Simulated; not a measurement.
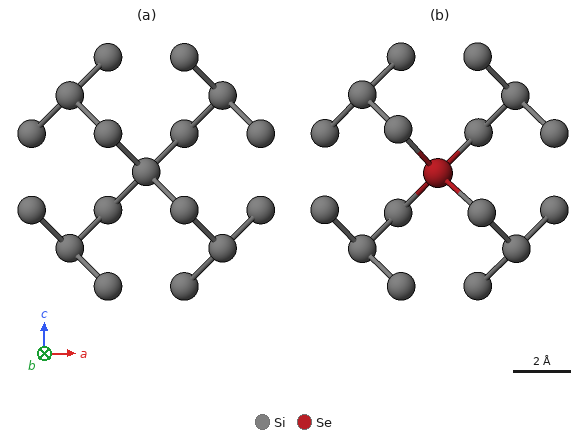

Left: perfect Si. Right: the same region with one point defect, after relaxing the atoms in a supercell of 64 sites. Style: ball-and-stick. Shown: the atoms within 4.6 Å of one point, in a slice 5.0 Å thick across the line of sight, along the b axis.

All numbers below come from DFT, PBEsol, PAW, plane waves. (plane-wave cutoff 420 eV; k-point mesh 1 × 1 × 1; mesh shifted by (0.25, 0.25, 0.25); collinear spin) Fermi-Dirac smearing of 0.01 eV. A uniform background neutralises the charged cell. The axes drawn are those of the host's conventional cell.

What kind of defect was made?

A silicon atom is replaced by selenium.

The charge state of the cell is −1.

What does the relaxation do around it?

In the host the Si atom has 4 Si at 2.35 Å; the Se atom ends with 4 Si at 2.49 to 2.55 Å. Of the host's atoms, a silicon atom moves furthest from its site, by 0.21 Å. The Se atom itself moves about 0.07 Å from where it was put, the exact value depending on how a shift of the host is counted. The cell's net moment is 0.97 μB.

Limits of the set-up: the cell is charged, on a uniform background, and energies carry no finite-size correction.

The PBEsol relaxation behind this (64 atoms in its input) needed 11 s of wall time on one NVIDIA GB300 GPU, with 8 threads of Arm Neoverse V2. Launch command: `dft run in.yaml --threads 8 --pin off --max-ram 118750MiB --runs-dir r --events-out ev --progress --plain --backend cuda --devices 0,`. The machine was shared with other jobs. The program was a development build.
